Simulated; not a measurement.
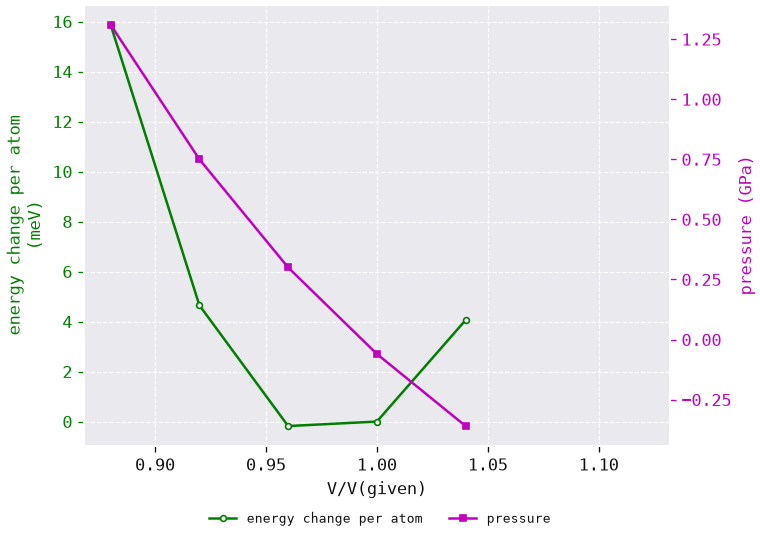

Plotted: energy change per atom and pressure against V/V(given) for Sr, space group Pm-3m (No. 221).

Cell as given: a = 3.669 Å, b = 3.669 Å, c = 3.669 Å, α = 90.00°, β = 90.00°, γ = 90.00°; 1 atom.

Method: plane-wave DFT, scalar-relativistic PAW made under PBE with cores redone for the functional, no dispersion; the given relaxed cell is scaled uniformly, energy at zero smearing counts from the unscaled cell, pressure at the given Fermi-Dirac smearing is positive in compression. Level: LDA, no spin polarisation.

wave cutoff 420 eV; smearing width 0.1 eV; k mesh 10×10×10.

V(given) is 49.38 Å³/atom.

The points at V/V(given) 1.08 and 1.12 are left out of the plot. What values does the calculation give there?

```tsv
V/V(given)	energy change per atom (meV)	pressure (GPa)
1.08	11.24	-0.61
1.12	21.06	-0.82
```

Run times: 7 timed runs behind this took 0.72 to 1.4 s of wall time each (median 1.1 s), on 2 threads of Arm Neoverse V1. The hosts were shared with other jobs. The program was a development build.
